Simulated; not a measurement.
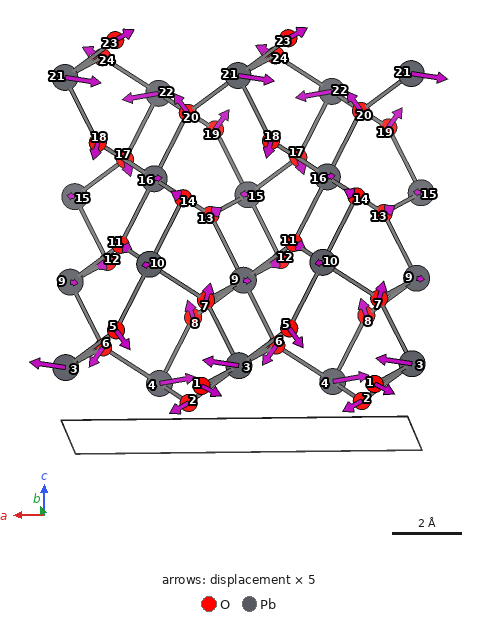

This is a relaxation of a slab of composition PbO2 (cut from the P4_2/mnm phase). The starting structure is drawn; purple arrows show the displacements, 5 times their true length.

Style: ball-and-stick. Shown: the 2 × 1 repeat of the cell, outlined in the plane, without the vacuum, from a free direction.

The slab is the (1 0 1) face of PbO2.

Level of theory: DFT PBE, scalar-relativistic, plane waves, PAW.

Input
```yaml
crystal:
  lattice:
    - [5.082619138, 0.0, 0.0]
    - [0.0, 6.1386006885, 0.0]
    - [0.0, 0.0, 25.3061296212]
  atoms:
    - { symbol: O, position: [0.1919966928, 0.9743953093, 0.2963708837] }
    - { symbol: O, position: [0.3080033072, 0.4743953093, 0.2963708837] }
    - { symbol: Pb, position: [0.0, 0.6855456308, 0.3310602236] }
    - { symbol: Pb, position: [0.5, 0.1855456308, 0.3310602236] }
    - { symbol: O, position: [0.6919966928, 0.8966959524, 0.3657495635] }
    - { symbol: O, position: [0.8080033072, 0.3966959524, 0.3657495635] }
    - { symbol: O, position: [0.1919966928, 0.6599409401, 0.4089974013] }
    - { symbol: O, position: [0.3080033072, 0.1599409401, 0.4089974013] }
    - { symbol: Pb, position: [0.0, 0.3710912617, 0.4436867412] }
    - { symbol: Pb, position: [0.5, 0.8710912617, 0.4436867412] }
    - { symbol: O, position: [0.6919966928, 0.5822415832, 0.4783760811] }
    - { symbol: O, position: [0.8080033072, 0.0822415832, 0.4783760811] }
    - { symbol: O, position: [0.1919966928, 0.345486571, 0.5216239189] }
    - { symbol: O, position: [0.3080033072, 0.845486571, 0.5216239189] }
    - { symbol: Pb, position: [0.0, 0.0566368925, 0.5563132588] }
    - { symbol: Pb, position: [0.5, 0.5566368925, 0.5563132588] }
    - { symbol: O, position: [0.6919966928, 0.267787214, 0.5910025987] }
    - { symbol: O, position: [0.8080033072, 0.767787214, 0.5910025987] }
    - { symbol: O, position: [0.1919966928, 0.0310322018, 0.6342504365] }
    - { symbol: O, position: [0.3080033072, 0.5310322018, 0.6342504365] }
    - { symbol: Pb, position: [0.0, 0.7421825233, 0.6689397764] }
    - { symbol: Pb, position: [0.5, 0.2421825233, 0.6689397764] }
    - { symbol: O, position: [0.6919966928, 0.9533328449, 0.7036291163] }
    - { symbol: O, position: [0.8080033072, 0.4533328449, 0.7036291163] }
basis:
  ecutwfc: 420
kpoints:
  mp_grid: { grid: [7, 6, 1] }
hamiltonian:
  xc: pbe
scf:
  occupations: { method: gaussian, width: 0.1 }
output:
  forces: true
  eigenvalues: true
  write_density: true
  write_potential: true
  elf: true
  volumetric_format: npy
relax:
  adjacent_minimum: "off"
  f_tol: 0.02
  max_steps: 60
efield:
  axis: 3
  dipole_correction: true
  ramp_width: 0.04
```

Launched with:
```bash
dft run input.yaml --threads 4 --pin off --max-ram 10240MiB --backend cpu --events-out ev --progress --plain --runs-dir out
```

Question: Atoms of which element are displaced furthest, and by how much?

Answer: Lead: up to 0.22 Å, against 0.15 Å for oxygen.

Question: What happened in the run?

Answer: After 8 geometry steps the energy has fallen by 0.911 eV per cell of the calculation. The largest force component goes from 1.6 to 0.003 eV/Å. The largest moves relative to the structure's centre, 0.22 Å, are those of Pb3, Pb4, Pb21 and Pb22. Pb21 goes at 80° to the normal (−c side). Largest moves by element: Pb 0.22 Å, O 0.15 Å. The cell doesn't change. Near-neighbour distances that change, for instance: O19–Pb22 2.214 → 2.386 Å, O1–Pb3 2.206 → 2.086 Å, O5–Pb10 2.206 → 2.254 Å, O17–Pb22 2.206 → 2.164 Å. Bond angles that change, for instance: O19–Pb21–O24 180.0° → 166.1°, O20–Pb21–O23 180.0° → 169.0°, O18–Pb21–O24 102.6° → 112.1°.

Timing: a run of the PBE relaxation behind this (24 atoms in its input) took 13 min of wall time on 4 threads of Arm Neoverse V1, with a peak memory of 2.8 GiB. The host was shared, and the program was a development build.
